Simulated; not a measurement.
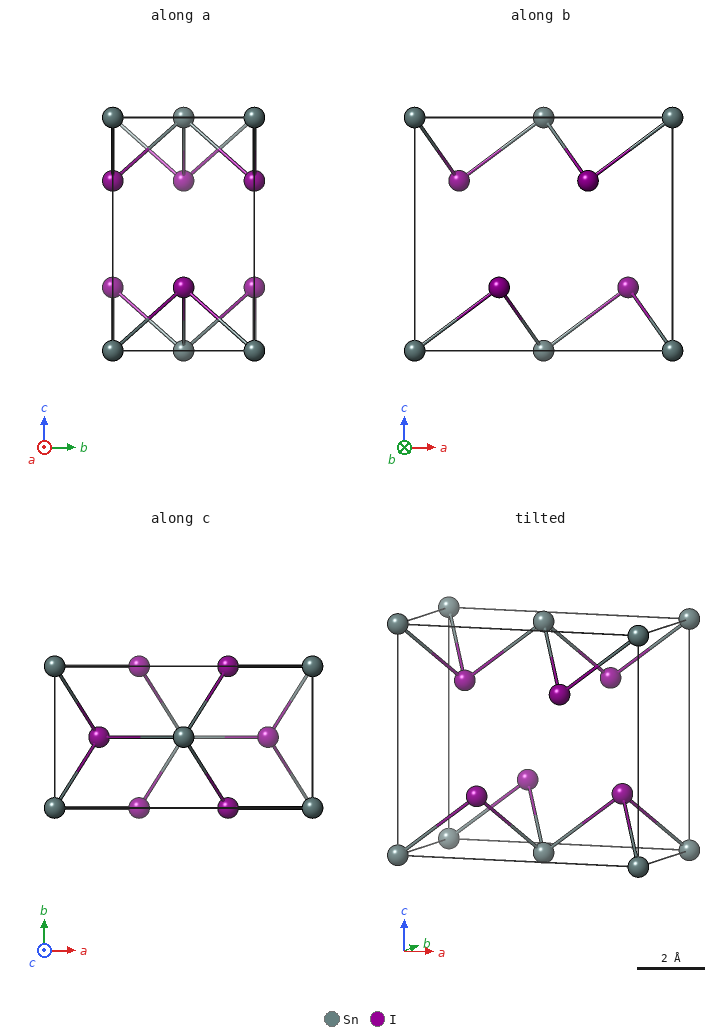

The crystal in a ball-and-stick representation, seen along the a axis, along the b axis, along the c axis and slightly off an axis. One conventional unit cell is framed, with atoms on its boundary repeated.

Lattice parameters: a = 7.755 Å, b = 4.259 Å, c = 7.013 Å, α = 90.00°, β = 90.00°, γ = 90.00°. Put a along x and b in the xy plane.

### Give the structure in the form of a POSCAR file, with free fractional coordinates to two decimals.

```
Sn I
1.0
     7.755    0.000    0.000
     0.000    4.259    0.000
     0.000    0.000    7.013
Sn I
2 4
Direct
  0.00 0.00 0.00
  0.50 0.50 0.00
  0.33 0.00 0.27
  0.17 0.50 0.73
  0.83 0.50 0.27
  0.67 0.00 0.73
```

The initial geometry was a structure type filled with these elements by a generator (whether the compound takes this form wasn't checked). The cell was then strained or its atoms displaced on purpose. It went into a calculation with the program.

Cost: the PBE single point behind this (3 atoms in its input) needed 3 s on 4 threads (processor not recorded). The program was a development build.
